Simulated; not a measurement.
System: rocksalt CsI, space group Fm-3m (No. 225), 2 atoms in the primitive cell; at the first point, cubic a = 7.636 Å, relaxed at zero pressure beforehand. The cell is squeezed uniformly and kept in this structure, whether or not it stays the stable one. Method: PBEsol, all-electron LAPW, no spin polarisation, no spin-orbit coupling, 11×11×11 k mesh, Fermi-Dirac smearing of 0.05 eV.

Question: How will the gap change from 0 GPa to 87 GPa?

Answer: The gap first widens from 3.91 eV to 4.13 eV at 1.4 GPa, then narrows and closes on the mesh between 43 GPa and 87 GPa.

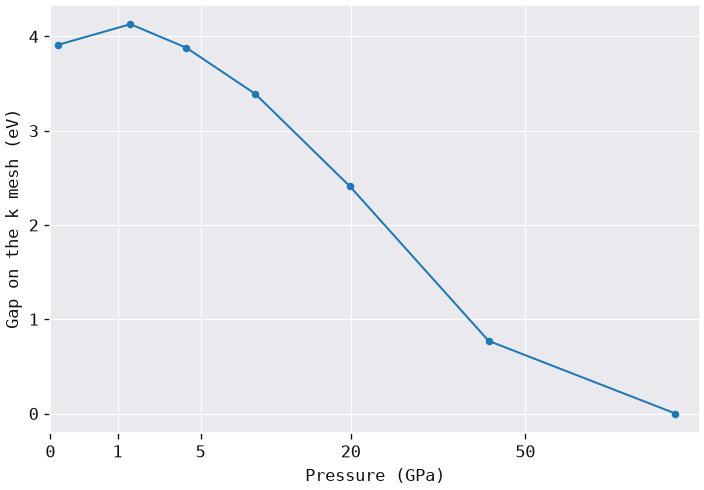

Smallest gap on the k mesh (the pressure axis goes as the square root).

```csv
pressure,gap (eV),V/V0
0 GPa,3.91,1.00
1.4 GPa,4.13,0.90
4 GPa,3.88,0.80
9 GPa,3.39,0.70
20 GPa,2.41,0.60
43 GPa,0.77,0.50
87 GPa,none,0.40
```

Spin-orbit coupling is left out, which matters for Cs and I. The usual form of CsI is CsCl-type. LDA, GGA and most meta-GGA functionals understate gaps. A mesh with an odd division misses points of the zone boundary, where band edges can lie.

Run times: 7 timed runs behind this (inputs of 2 atoms) took 6.4 to 11 s of wall time each (median 7.5 s), on one thread of Intel Xeon 6975P-C (Granite Rapids). Launch command: `dft run input.yaml --threads 1 --pin off --max-ram 2048MiB --backend cpu --events-out ev --progress --plain --runs-dir out`. The hosts were shared, and the program was a development build.
